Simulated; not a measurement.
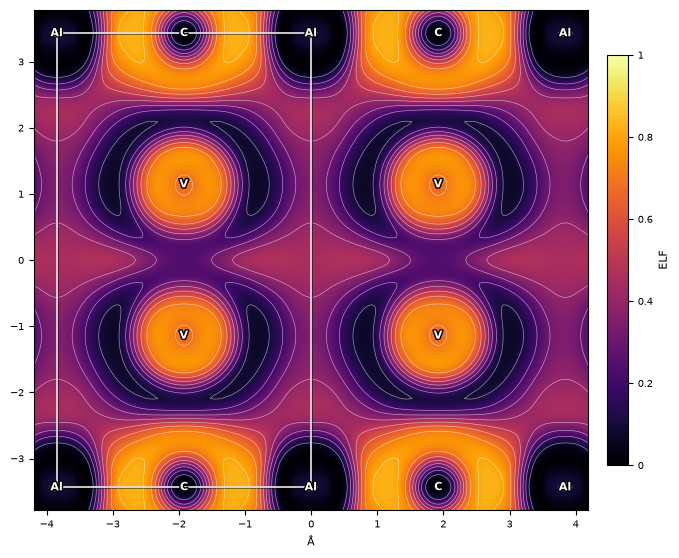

Figure. AlV₂C. Electron localisation function on the (110) plane of the conventional cell.

Space group P6/mmm; a structure generated by program, which may or may not match a known phase; computed without spin polarisation.

Level of theory: DFT PBE, scalar-relativistic, plane waves, PAW.

In a PAW calculation such maps are meaningful between the atoms, not at the nuclei.

> Describe what can be read from this map.

- Atoms in the plane: Al, V and C.
- Al–C (1.92 Å): the ELF peaks at about 0.85 between the atoms.
- V–C (2.29 Å): the ELF peaks at about 0.75 in the valence shell of C, 0.7 Å from its nucleus, and is about 0.20 at the midpoint.
- V–V (2.29 Å): the ELF is about 0.25 at the midpoint: no localised pair shows between them.
- The features right at V lie inside the PAW spheres, where the map follows smoothed inner orbitals and isn't to be read closely.

> Does the calculation make it a metal, or give it a gap?

It has no gap at the Fermi level at this level of theory.

The PBE cell relaxation behind this (4 atoms in its input) took 46 s of wall time on one thread of AMD EPYC 7R43 (Zen 3), with a peak memory of 0.47 GiB. The host was shared, so the time is rough. The program was a development build.
